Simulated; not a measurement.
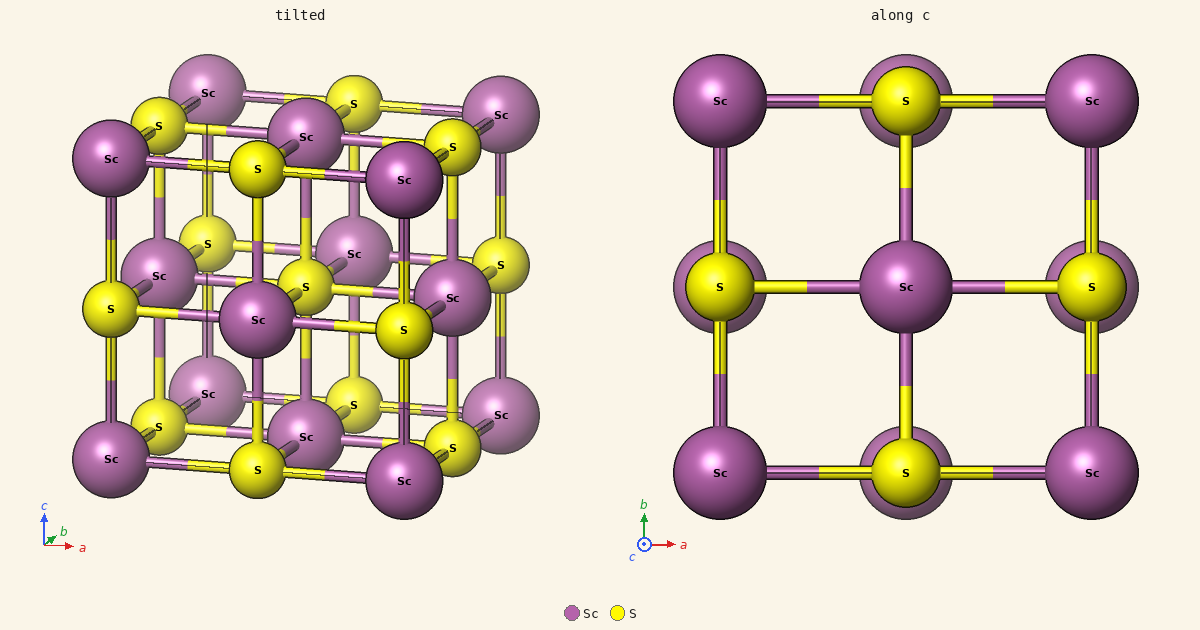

Shown here is a ball-and-stick view of the crystal, taken slightly off an axis and along the c axis. The conventional unit cell is outlined; an atom on or near a face, edge or corner is repeated at each equivalent position. Cell: a = 5.22 Å, b = 5.22 Å, c = 5.22 Å, α = 90.00°, β = 90.00°, γ = 90.00°.

Starting structure: a random cell made by a generator, so it need not be a real form of the compound. Earlier steps of the study may have refined or changed the cell and positions. The program was used for an electronic-structure calculation on it.

Q: What structure is drawn here?

A: The structure is one of ScS. The symmetry is that of Fm-3m (No. 225), on a face-centred cubic lattice. This arrangement goes by the name rock salt (NaCl type). Content of the cell: 4 Sc, 4 S (Z = 4). The coordination shell of Sc holds six S in an octahedral arrangement at about 2.6 Å. About every S there are six Sc in an octahedral arrangement at about 2.6 Å. The bonds build a three-dimensional framework.

The calculation used an electronic-structure code, DFT r2SCAN, scalar-relativistic, plane waves, PAW, with a 500 eV plane-wave basis, k-points about 0.12 Å⁻¹ apart, Gaussian smearing of 0.1 eV, no spin polarisation.

Q: Metal or not?

A: No gap: in this calculation bands cross the Fermi level.

Q: How are the electrons shared out in a Bader analysis?

A: Sc +1.63 e; S -1.63 e.

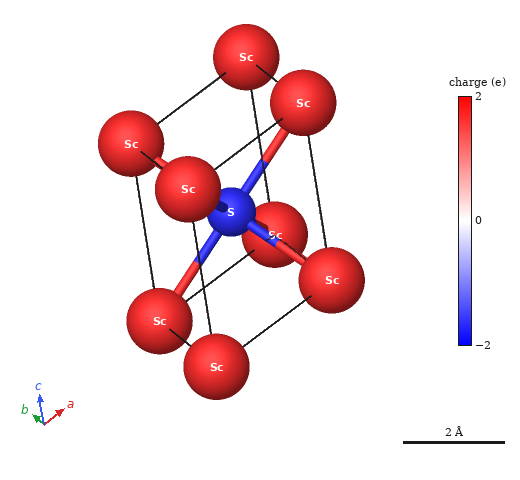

The atoms coloured by those charges. The run's cell of 2 atoms is drawn, so axes and origin can differ from the first picture.

Q: Does the calculation find this structure at rest?

A: No. All forces vanish to within 0.01 eV/Å. The pressure is -0.5 GPa, so the cell would contract.

Run time: the r2SCAN single point behind this (2 atoms in its input) took 41 s of wall time on one thread of Intel Xeon Platinum 8259CL (Skylake/Cascade Lake), with a peak memory of 0.54 GiB. Launch command: `dft run input.yaml --threads 1 --pin off --max-ram 2560MiB --backend cpu --events-out ev --progress --plain --runs-dir out`. The host was shared with other jobs. The program was a development build.
